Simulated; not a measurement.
Input file:

```
crystal:
  lattice:
    - [7.8826082564, 0.0, 0.0]
    - [-3.9413041282, 6.8265389981, 0.0]
    - [0.0, 0.0, 4.7037559673]
  atoms:
    - { symbol: Mg, position: [0.3333333333, 0.6666666667, 0.5] }
    - { symbol: Mg, position: [0.6666666667, 0.3333333333, 0.5] }
    - { symbol: Se, position: [0.4151747231, 0.4151747231, 0.2053135254] }
    - { symbol: Se, position: [0.0, 0.5848252769, 0.2053135254] }
    - { symbol: Se, position: [0.5848252769, 0.0, 0.2053135254] }
    - { symbol: Se, position: [0.0, 0.4151747231, 0.7946864746] }
    - { symbol: Se, position: [0.5848252769, 0.5848252769, 0.7946864746] }
    - { symbol: Se, position: [0.4151747231, 0.0, 0.7946864746] }
basis:
  ecutwfc: 420
kpoints:
  mp_grid: { grid: [6, 6, 8] }
hamiltonian:
  xc: pbe
scf:
  occupations: { method: gaussian, width: 0.1 }
output:
  forces: true
  stress: true
  eigenvalues: true
  write_density: true
  write_potential: true
  elf: true
  volumetric_format: npy
relax:
  adjacent_minimum: "off"
  f_tol: 0.01
  max_steps: 80
  cell: { stress_tol: 0.05 }
```

Command:

```sh
dft run input.yaml --threads 1 --pin off --max-ram 2560MiB --backend cpu --events-out ev --progress --plain --runs-dir out
```

Below, planes, directions and counts refer to the conventional cell (a = 7.98 Å, b = 7.98 Å, c = 4.70 Å, α = 90.00°, β = 90.00°, γ = 120.00°).

The fields are those of the run's last geometry, not of the input's.

Space group P-31m; a structure generated by program, which may or may not match a known phase.

Theory: DFT PBE, scalar-relativistic, plane waves, PAW.

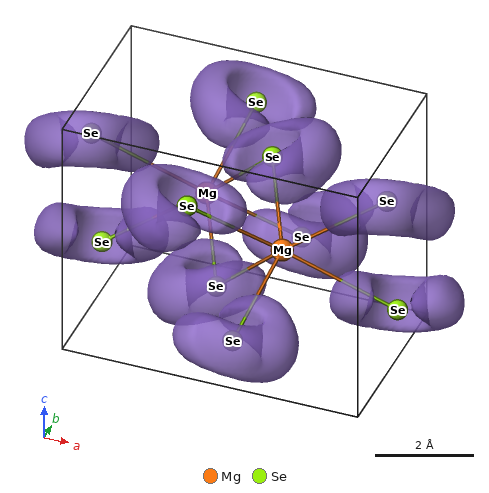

MgSe3. Isosurface of the ELF at 0.8 (purple), seen slightly off an axis. Only the valence region is drawn (cores and ρ < 0.01 e/Å³ removed). Sticks mark near contacts.

Core electrons are frozen (PAW), and the valence fields are smoothed inside the atomic spheres.

Identify the bonds, lone pairs and shells in this picture.

Answer. The ELF exceeds this value in six regions wrapped around Se (the valence shell of each), counted in one cell of 8 atoms. Any copies at cell faces, edges or corners count once.

Values along some short contacts:
Se–Se (2.38 Å): the ELF peaks at about 0.65 between the atoms. Mg–Se (2.73 Å): the ELF is about 0.80 at the midpoint.

Run time: the PBE cell relaxation behind this (8 atoms in its input) took 9.8 min of wall time on one thread of Intel Xeon at 2.5 GHz (Skylake/Cascade Lake), with a peak memory of 0.86 GiB. The host was shared, and the program was a development build.
